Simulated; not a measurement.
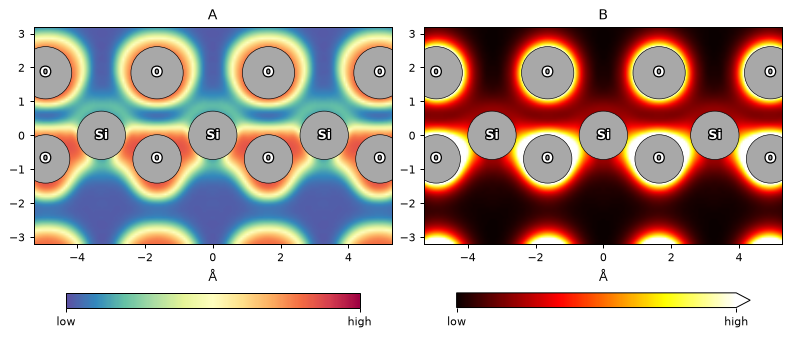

HfSiO₄: 2 fields on the (100) plane of the conventional cell, with unlabelled colour scales. Grey discs cover the atomic cores.

Space group P-4m2; a cell that goes back to a database of computed crystals (as listed there, or changed since), not necessarily the ambient phase; started from the tetragonal host prototype, which need not be the ambient phase; not relaxed (largest force 0.3 eV/Å); computed pressure about 7 GPa in this cell.

Computed with DFT, PBE, plane waves, PAW.

Q: Which field does each panel show? The fields are: electron localisation function and valence pseudo-density.

A: Panel A: electron localisation function. Panel B: valence pseudo-density. From the grid: Si–O (1.78 Å): ρ is about 0.92 e/Å³ halfway; the ELF peaks at about 0.85 between the atoms: a polar covalent bond.

Time and hardware: the PBE band structure behind this (6 atoms in its input) took 4.9 s of wall time on 4 threads of Arm Neoverse V1, with a peak memory of 0.44 GiB. The machine was shared with other jobs. The program was a development build.
